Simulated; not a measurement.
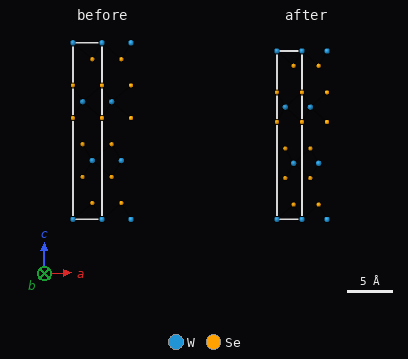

The structure of solid WSe2 (built on the 3R (MoS2) bulk type) before (left) and after (right) a relaxation, at one scale.

Style: ball-and-stick. Shown: the conventional cell (3 times the calculation's cell), repeated 2 × 1 × 1 with one cell outlined, along the b axis. Lengths and directions refer to the drawn axes.

All numbers below come from DFT, PBE-D3(BJ), plane waves, PAW.

Input
```yaml
crystal:
  lattice:
    - [1.904430405, 1.099523407, 6.68888772]
    - [-1.904430405, 1.099523407, 6.68888772]
    - [0.0, -2.199046814, 6.68888772]
  atoms:
    - { symbol: W, position: [0.0, 0.0, 0.0] }
    - { symbol: Se, position: [0.4259966648, 0.4259966648, 0.4259966648] }
    - { symbol: Se, position: [0.2406700019, 0.2406700019, 0.2406700019] }
kpoints:
  mp_grid: { grid: [8, 8, 8] }
hamiltonian:
  xc: pbe
  dispersion: d3bj
scf:
  occupations: { method: fermi_dirac, width: 0.02 }
relax:
  f_tol: 0.005
  cell: {}
```

Run as
```bash
dft run input.yaml --threads 2 --pin off --max-ram 2211MiB --backend cpu --events-out ev --progress --plain --runs-dir out
```

Question: Summarise the run.

Answer: After 5 accepted moves (6 points after the start) the energy has fallen by 2.813 eV per cell of the calculation. The largest force component goes from 3.2 to 0.0017 eV/Å. Pressure: −23.91 GPa at the start and −0.02 GPa at the end. At 1 point the geometry stayed and the basis and grid were re-selected for the new cell (energy shift of 2.1 meV per cell of the calculation at most each time). The largest moves relative to the cell, 0.092 Å, are those of Se2 and Se3. Se3 goes along −c. By element the largest moves are Se 0.092 Å, W 0.001 Å. The drawn cell changes as follows: a = b 3.809 → 3.284 Å (−13.8 %), c 20.067 → 19.140 Å (−4.6 %); the volume changes by −29.1 %. Near-neighbour distances that change, for instance: Se2–Se2 3.809 → 3.284 Å, W1–Se2 2.880 → 2.535 Å. Bond angles that change, for instance: Se2–W1–Se3 80.4° → 83.1°, Se2–W1–Se2 82.8° → 80.7°, W1–Se3–W1 82.8° → 80.8°. The space group stays R3m (No. 160).

The PBE-D3(BJ) relaxation behind this (3 atoms in its input) took 46 s on 2 threads of Arm Neoverse V1, with a peak memory of 0.42 GiB. The host was shared, and the program was a development build.
